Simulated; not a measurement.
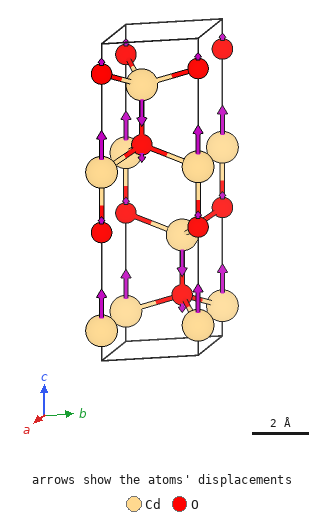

Normal modes of a crystal of CdO (a generated structure), space group P6₃mc (No. 186), at the zone centre. The optical levels lie at 38 (×2), 40 (×2), 52 (×2), 115, 117, 164, 302, 315 (×2), 329 (×2), 332 (×2), 344 (×2), 418, 425, 430 cm⁻¹. One mode is drawn. The purple arrows are the displacements of the atoms (eigenvector over the root of the mass), of arbitrary overall length and sign. A ball-and-stick model of the cell of the calculation, seen slightly off an axis.

All numbers below come from an electronic-structure code, DFT PBE, scalar-relativistic, plane waves, PAW. Settings: plane-wave cutoff 420 eV; k-point mesh 12 × 12 × 4; occupations fermi dirac; smearing width 0.15 eV; no spin polarisation.

The frequencies depend somewhat on the k-mesh and the smearing.

> To which level does it belong?

The level at 164 cm⁻¹. This is the A₁ mode, optical level 6 of 14, counted from below, infrared- and Raman-active by symmetry. The Cd (2a) and O (2a) sublattices move against the Cd (2b) and O (2b) sublattices, along c; the kinetic energy is shared as Cd 99 %, O 1 %. In this calculation the crystal has no gap, so free carriers would screen its infrared response.

The PBE phonon run behind this took 14 min of wall time on 4 threads of Arm Neoverse V2, with a peak memory of 3.2 GiB. Command: `dft run input.yaml --threads 4 --pin off --max-ram 8192MiB --backend cpu --events-out ev --progress --plain --runs-dir out`. The host was shared, so the time is rough. The program was a development build.
